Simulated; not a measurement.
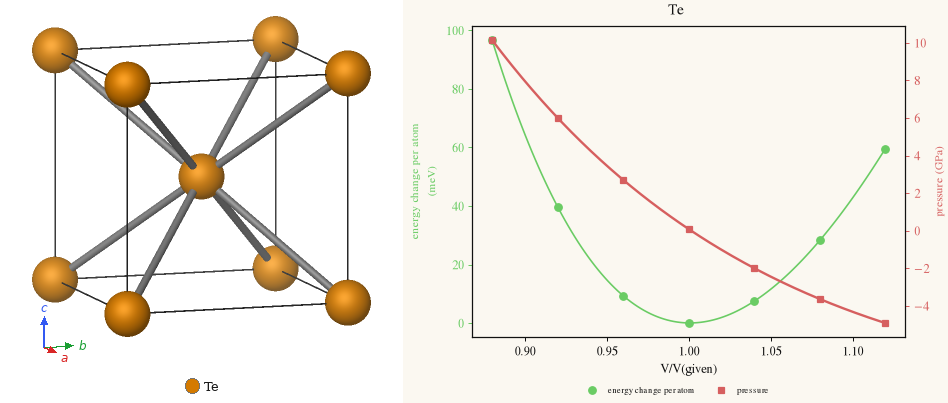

Plotted: energy change per atom and pressure against V/V(given) for Te, space group Im-3m (No. 229). The conventional cell is drawn beside the plot.

Cell as given: a = 3.334 Å, b = 3.334 Å, c = 3.334 Å, α = 109.47°, β = 109.47°, γ = 109.47°; 1 atom.

Method: plane-wave DFT, scalar-relativistic PAW made under PBE with cores redone for the functional, no dispersion; the given relaxed cell is scaled uniformly, energy at zero smearing counts from the unscaled cell, pressure at the given Fermi-Dirac smearing is positive in compression. Level: r2SCAN, no spin polarisation.

```
       setting     value
   wave cutoff    500 eV
smearing width    0.1 eV
        k mesh  13×13×13
```

V(given) is 28.52 Å³/atom.

Question: Give the fitted equation-of-state parameters.

Answer: A third-order Birch–Murnaghan fit gives V0 = 28.53 Å³/atom, B0 = 58.4 GPa and B′ = 4.7.

Question: What does the pressure do across the range?

Answer: It falls from 10.14 GPa at V/V(given) 0.88 to −4.92 GPa at 1.12, and changes sign near 1.00.

Run times: 7 timed runs behind this (r2SCAN equation of state) took 4 to 6.7 s of wall time each (median 6.2 s), on one thread of Intel Xeon Platinum 8259CL (Skylake/Cascade Lake). The hosts were shared, so the times are rough. The program was a development build.
